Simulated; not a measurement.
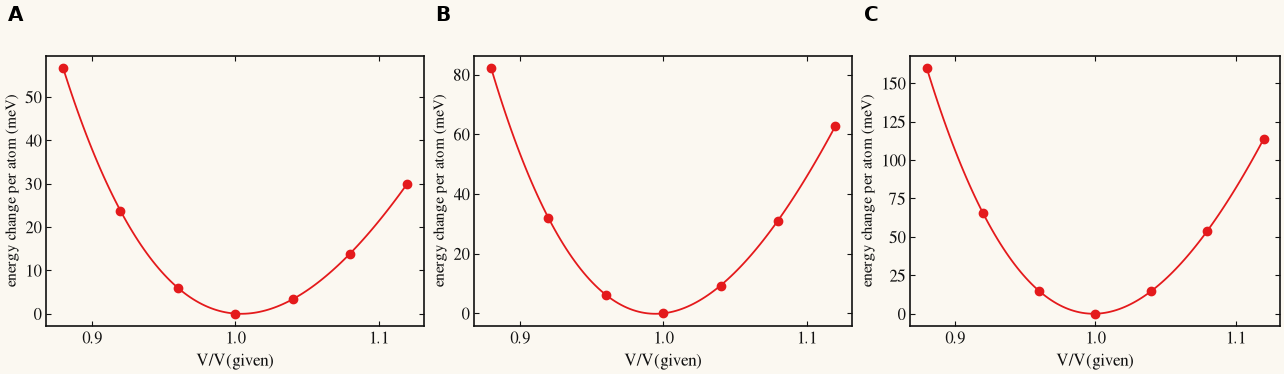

Each panel shows the energy change per atom against V/V(given) for one of these solids: As, Pm-3m (No. 221), 20.8 Å³/atom; Nb, P6_3/mmc (No. 194), 18.9 Å³/atom; Zn, Im-3m (No. 229), 15.9 Å³/atom.

Calculation: plane-wave DFT, scalar-relativistic PAW made under PBE with cores redone for the functional, no dispersion; the given relaxed cell is scaled uniformly, energy at zero smearing counts from the unscaled cell, pressure at the given Fermi-Dirac smearing is positive in compression. Level: revPBE, no spin polarisation.

**Match the panels to the solids.**

A is Zn (energy change per atom from 0.00 meV to 56.71 meV, V0 15.96 Å³/atom, B0 56.7 GPa); B is As (energy change per atom from 0.00 meV to 82.24 meV, V0 20.64 Å³/atom, B0 76.6 GPa); C is Nb (energy change per atom from 0 meV to 160 meV, V0 18.9 Å³/atom, B0 157 GPa).

Timing: 21 timed runs behind this (revPBE equation of state) took 0.42 to 6.3 s of wall time each (median 1.1 s), on 2 threads of Arm Neoverse V1 (where recorded). Some hosts were shared, and the program was a development build.
